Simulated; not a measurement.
Ge (Cmmm, No. 65): coordinates from a relaxation with DFT PBEsol, scalar-relativistic, plane waves, PAW; the starting structure was generated, so it need not be a known form of this composition.

```xyz
2
Lattice="3.7410 0.0000 0.0000 0.0000 3.8040 0.0000 0.0000 0.0000 2.6642" Properties=species:S:1:pos:R:3 pbc="T T T"
Ge    1.8705    1.9020    0.0000
Ge    0.0000    0.0000    0.0000
```

What will a Z-contrast image along [100] show? Simulation: incoherent imaging, intensity Z^1.7 per atom, probe width 1.10 Å, thin sample.

Answer. The columns repeat on a rectangular net of 1.90 × 2.66 Å (plane group p2mm). All columns are alike (Ge). The shortest distance between visible columns is 1.90 Å in projection. Along the beam the structure repeats every 3.74 Å (by the cell; the image doesn't show it).

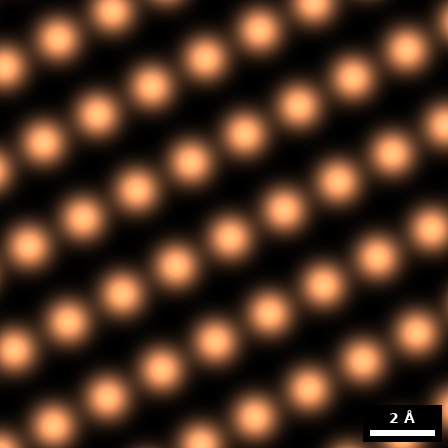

The simulated image.

The PBEsol cell relaxation behind this (4 atoms in its input) took 72 s of wall time on one thread (processor not recorded). The program was a development build.
